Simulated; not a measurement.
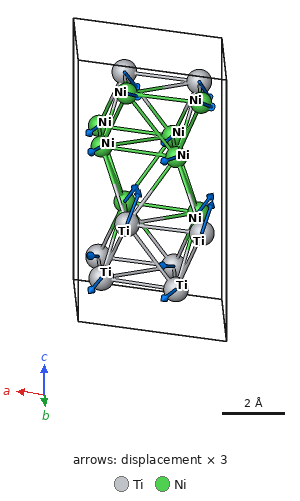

A relaxation of solid TiNi (a generated structure, set up in P1) (coarse preliminary run). The starting structure is drawn; blue arrows show the displacements (the part carried along by the change of the cell is left out), magnified 3 times.

A ball-and-stick model of the cell of the calculation, seen from a free direction.

Case: elements placed on the hcp lattice with like neighbours.

These are results of DFT PBEsol, scalar-relativistic, plane waves, PAW, not measurements.

Input file:
```yaml
crystal:
  lattice:
    - [2.73345508, -4.73448306, 0.0]
    - [2.73345508, 4.73448306, 0.0]
    - [0.0, 0.0, 8.74705624]
  atoms:
    - { symbol: Ti, position: [0.3294393691, 0.1663898514, 0.127932639] }
    - { symbol: Ti, position: [0.8391853608, 0.1688099793, 0.1268840157] }
    - { symbol: Ti, position: [0.3299483424, 0.6697653547, 0.1207981915] }
    - { symbol: Ti, position: [0.8331243011, 0.6666823378, 0.1252165347] }
    - { symbol: Ti, position: [0.6673181982, 0.330969648, 0.8726566157] }
    - { symbol: Ti, position: [0.163081113, 0.3334775087, 0.8742274764] }
    - { symbol: Ti, position: [0.6652327747, 0.833835191, 0.3712629517] }
    - { symbol: Ti, position: [0.1611881343, 0.8344577592, 0.3746424293] }
    - { symbol: Ni, position: [0.3371496325, 0.1685537592, 0.6264403058], spin: 2.0 }
    - { symbol: Ni, position: [0.8338867772, 0.1726083938, 0.6282773904], spin: 2.0 }
    - { symbol: Ni, position: [0.3280793466, 0.666711058, 0.6265186461], spin: 2.0 }
    - { symbol: Ni, position: [0.8313817602, 0.6633465357, 0.6283923487], spin: 2.0 }
    - { symbol: Ni, position: [0.6663334724, 0.3374519483, 0.3772509819], spin: 2.0 }
    - { symbol: Ni, position: [0.1689217069, 0.3361878264, 0.3737646445], spin: 2.0 }
    - { symbol: Ni, position: [0.6681321946, 0.8378707889, 0.8714716155], spin: 2.0 }
    - { symbol: Ni, position: [0.1657185364, 0.8328108238, 0.8736133698], spin: 2.0 }
  symmetry: { detect: false }
basis:
  ecutwfc: 420
kpoints:
  mp_grid: { grid: [3, 3, 2], shift: [0.0, 0.0, 0.5] }
hamiltonian:
  xc: pbesol
scf:
  occupations: { method: gaussian, width: 0.1 }
  lower_state_search: "off"
output:
  forces: true
  stress: true
  eigenvalues: true
  populations: true
magnetization:
  spin_polarized: true
relax:
  adjacent_minimum: "off"
  f_tol: 0.04
  max_steps: 50
  cell: { stress_tol: 0.3 }
```

Run as
```bash
dft run input.yaml --threads 4 --pin off --max-ram 9216MiB --backend cpu --events-out ev --progress --plain --runs-dir out
```

Question: What happened in the run?

Answer: The energy falls by 302 meV per atom in 12 accepted moves (15 points after the start). The largest force component goes from 2.1 to 0.013 eV/Å. The pressure goes from −9.48 to 0.02 GPa. The line search rejected the trial step at point 13 of the run, counted from 0. The SCF was repeated twice at an unchanged geometry on a basis and grid sized afresh for the cell, which shifted the energy by 7.4 meV per atom at most. The largest move relative to the cell is that of Ti7, 0.45 Å along [−1 −2 1]. Largest moves by element: Ti 0.45 Å, Ni 0.35 Å. Cell: a 5.467 → 6.883 Å (+25.9 %), b 5.467 → 5.081 Å (−7.1 %), c 8.747 → 8.047 Å (−8.0 %), γ 120.0° → 132.6°. Volume −8.6 %. Among the contacts that change: Ti7–Ni9 3.861 → 2.527 Å, Ti8–Ni10 3.839 → 2.527 Å, Ti6–Ni12 3.833 → 2.527 Å, Ti5–Ni11 3.811 → 2.526 Å. New near contacts form, among them: Ti5–Ni11 (3.81 → 2.53 Å), Ti6–Ni12 (3.83 → 2.53 Å), Ti7–Ni9 (3.86 → 2.53 Å), Ti8–Ni10 (3.84 → 2.53 Å). The space group (tolerance 0.01 Å) goes from P1 (No. 1) to Pmmn (No. 59). The program noted that the starting moments weren't kept. The run took 6.6 min on 4 threads of Intel(R) Xeon(R) 6975P-C (Granite Rapids), on a shared host, peak memory 1.4 GiB.

Limits of the set-up: the k-point mesh may be coarse for a cell with partly filled bands.
